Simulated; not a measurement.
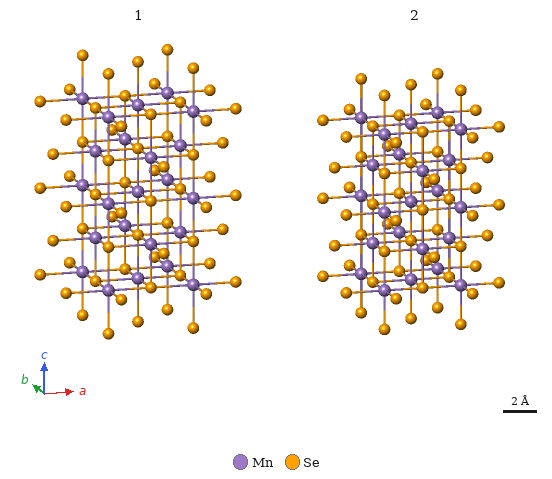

Two geometries of a crystal of MnSe (a generated structure, set up in Fm-3m), drawn at one scale. One is the start of a relaxation, the other its converged end. Style: ball-and-stick. Shown: the conventional cell (4 times the calculation's cell), repeated 1 × 1 × 2 with one cell outlined, slightly off an axis. Lengths and directions refer to the drawn axes.

Level of theory: DFT, PBE, PAW with the program's default frozen-core files, scalar-relativistic. Settings: plane-wave cutoff 420 eV; k-point mesh 15 × 15 × 15; occupations fermi dirac; smearing width 0.05 eV; collinear spin; cell and atoms relaxed; force threshold 0.005 eV/Å; at most 80 steps.

> Which of the two is the end point?

Structure 1 is the relaxed one. Case: cell and atoms relaxed from a first guess. After 6 accepted moves (8 points after the start) the energy has fallen by 387 meV per atom. All forces vanish by symmetry, so only the cell relaxes. Pressure: 30.15 GPa at the start and 0.01 GPa at the end. The SCF was repeated twice at an unchanged geometry on a basis and grid sized afresh for the cell, which shifted the energy by 6.2 meV per atom at most. No atom moves by more than 0.005 Å relative to the cell. The volume changes by +37.1 %, with a = b = c 4.843 → 5.379 Å (+11.1 %). Among the contacts that change: Mn–Se 2.421 → 2.690 Å. The space group stays Fm-3m (No. 225). The run took of the order of 70 core-seconds on a shared host.
